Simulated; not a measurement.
Mn

```yaml
crystal:
  lattice:
    - [4.45880, 0.00000, 0.00000]
    - [-2.22940, 3.86143, 0.00000]
    - [0.00000, 0.00000, 2.69337]
  atoms:
    - { symbol: Mn, position: [0.00000, 0.00000, 0.00000] }
    - { symbol: Mn, position: [0.33333, 0.66667, 0.50000] }
    - { symbol: Mn, position: [0.66667, 0.33333, 0.50000] }
```

Space group P6/mmm; set up as Mn, omega (AlB2-type); a generated structure, not necessarily the stable one; a base cell at its own volume; spin-polarised.

Computed with DFT, r2SCAN, plane waves (500 eV) with PAW, scalar-relativistic.

Q: What can the converged valence pseudo-density, electron localisation function and spin density tell about the bonding?

A: Mn–Mn (2.69 Å): ρ is about 0.2 e/Å³ halfway; the ELF is about 0.15 at the midpoint; no shared electron pair shows on this line.
The largest spin moments sit on Mn: +3.7 μB (×3) in one cell of 3 atoms: parallel main moments (a ferromagnetic arrangement) in this solution. The cell of the calculation (3 atoms) carries 11.3 μB of net spin moment.

Q: Metal or insulator at this level of theory?

A: It is metallic or semimetallic at this level of theory: no gap opens.

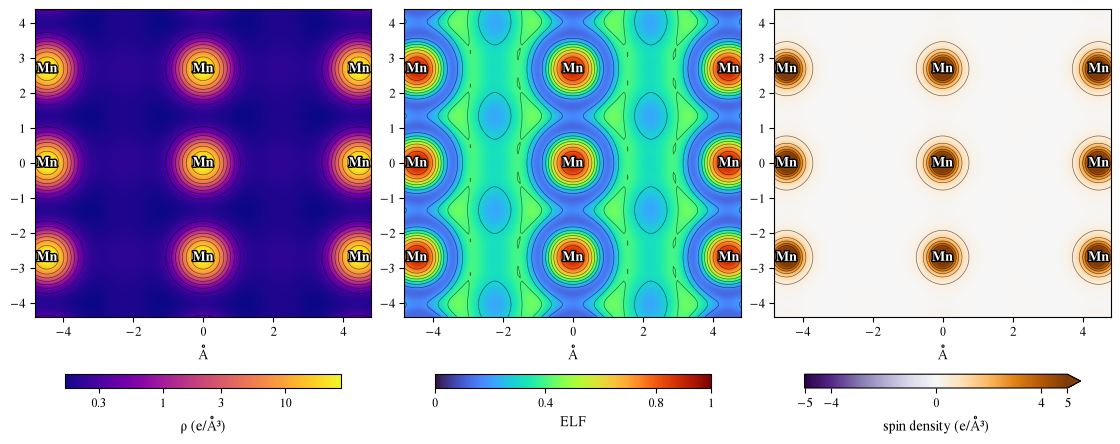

Computed valence pseudo-density, electron localisation function and spin density on the (100) plane of the conventional cell, in this order. 

Core electrons are frozen (PAW), and the valence fields are smoothed inside the atomic spheres.

Timing: the r2SCAN equation of state behind this (3 atoms in its input) took 87 s on one thread of Intel Xeon Platinum 8259CL (Skylake/Cascade Lake). Command: `dft run input.yaml --threads 1 --pin off --max-ram 3584MiB --backend cpu --events-out ev --progress --plain --runs-dir out`. The host was shared, so the time is rough. The program was a development build.
